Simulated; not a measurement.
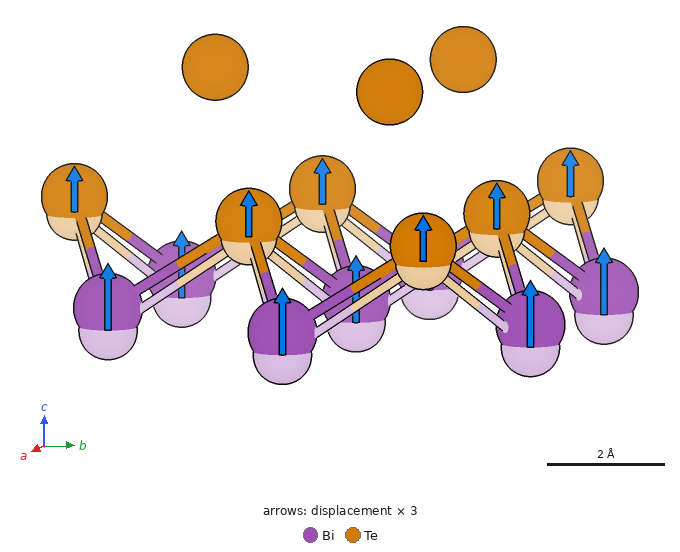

A relaxation of a slab of composition Bi4Te5 (cut from the R-3m phase). The starting structure is drawn faded, the final one solid; blue arrows show the displacements, 3 times their true length.

The picture is a ball-and-stick view of the atoms within 5.8 Å of the atom that moves most (axes of the 2 × 2 repeat of the cell, outlined in the plane, without the vacuum), seen slightly off an axis.

The slab is the (0 0 1) face of Bi2Te3.

Computed with DFT PBEsol, scalar-relativistic, plane waves, PAW. (plane-wave cutoff 420 eV; k-point mesh 9 × 9 × 1; occupations gaussian; smearing width 0.05 eV; no spin polarisation; dipole correction; atoms relaxed in a fixed cell; force threshold 0.02 eV/Å; at most 60 steps)

### Atoms of which element are displaced furthest, and by how much?

Bismuth: up to 0.39 Å, against 0.27 Å for tellurium.

### Describe the change and its energy.

The energy falls by 0.144 eV per cell of the calculation in 5 geometry steps. Largest force component: 0.61 eV/Å at the start, 0.0015 eV/Å at the end. The largest moves relative to the layer's centre, 0.39 Å, are those of Bi atoms. Largest moves by element: Bi 0.39 Å, Te 0.27 Å. The lattice vectors keep their values. Among the contacts that change: Bi–Te 3.061 → 2.994 Å. Bond angles that change, for instance: Te–Bi–Te 91.4° → 94.1°, Bi–Te–Bi 91.4° → 94.1°.

Cost: a run of the PBEsol relaxation behind this (9 atoms in its input) needed 2.2 min on 4 threads of Arm Neoverse V1, with a peak memory of 1.4 GiB. The command was `dft run input.yaml --threads 4 --pin off --max-ram 10240MiB --backend cpu --events-out ev --progress --plain --runs-dir out`. The host was shared, so the time is rough. The program was a development build.
